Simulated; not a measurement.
## Electronic structure of PtS2 in real space

```
Pt S
1.0
     3.43502    0.00000    0.00000
    -1.71751    2.97481    0.00000
     0.00000    0.00000   16.97267
Pt S
3 6
Cartesian
  0.0000 0.0000 0.0000
  1.7175 0.9916 5.6575
  0.0000 1.9832 11.3152
  0.0000 0.0000 4.3618
  1.7175 0.9916 10.0195
  0.0000 1.9832 15.6770
  1.7175 0.9916 1.2957
  0.0000 1.9832 6.9532
  0.0000 0.0000 12.6109
```

Space group R-3m; started from the CdCl2 (3R octahedral) bulk prototype, which need not be the ambient phase; changed on purpose from its base cell (epitaxial xy strain -2.7%); not relaxed (largest force 0.4 eV/Å); computed pressure about 3 GPa in this cell.

Theory: DFT, HSE06, plane waves, PAW.

The density is the valence pseudo-density of a PAW calculation; it isn't the true density close to the nuclei.

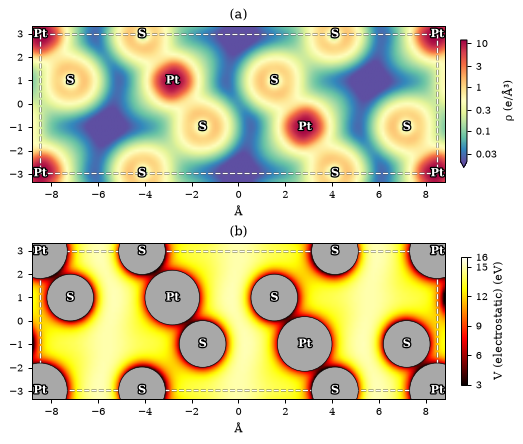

Figure 1. (a) valence charge density (pseudo); (b) electrostatic potential energy of an electron on the (110) plane of the conventional cell. Grey discs cover the atomic cores in the potential map.

Q: What do the fields say about this system?

A:
- The plane passes through Pt and S nuclei.
- Pt–S (2.37 Å): ρ is about 0.7 e/Å³ halfway.
- Between the atoms the lowest density in this plane is 0.009 e/Å³.
- Outside the cores the potential energy rises away from the atoms and is highest about 1.8 Å from the nearest atoms; its zero is arbitrary.

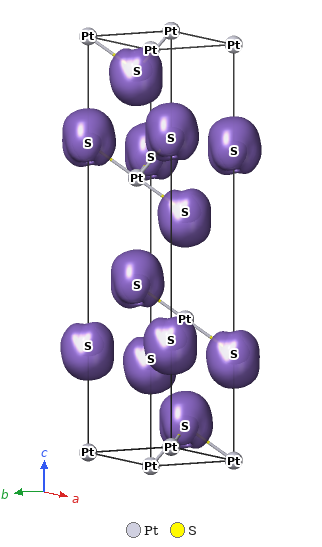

Figure 2. Isosurface of the electron localisation function at 0.7 (purple), seen at an oblique angle. Only the valence region is drawn (cores and ρ < 0.01 e/Å³ removed). Sticks mark near contacts.

Q: Describe the localisation domains.

A: The surface consists of six regions wrapped around S (the valence shell of each), counted in one cell of 9 atoms. Regions shared between cells count once.


Pt–S (2.37 Å): the ELF peaks at about 0.90 in the valence shell of S, 0.8 Å from its nucleus, and is about 0.50 at the midpoint.

Q: Does the calculation make it a metal, or give it a gap?

A: It is gapped, with a Kohn–Sham gap of 1.8 eV at the computed k-points (the band edges may lie off the mesh, which would make the gap smaller).

Cost: the HSE06 single point behind this (3 atoms in its input) took 56 s (wall time) on 4 threads (processor not recorded). Launch command: `dft run input.yaml --threads 4 --pin off --max-ram 3686MiB --backend cpu --events-out ev --progress --plain --runs-dir out`. The program was a development build.
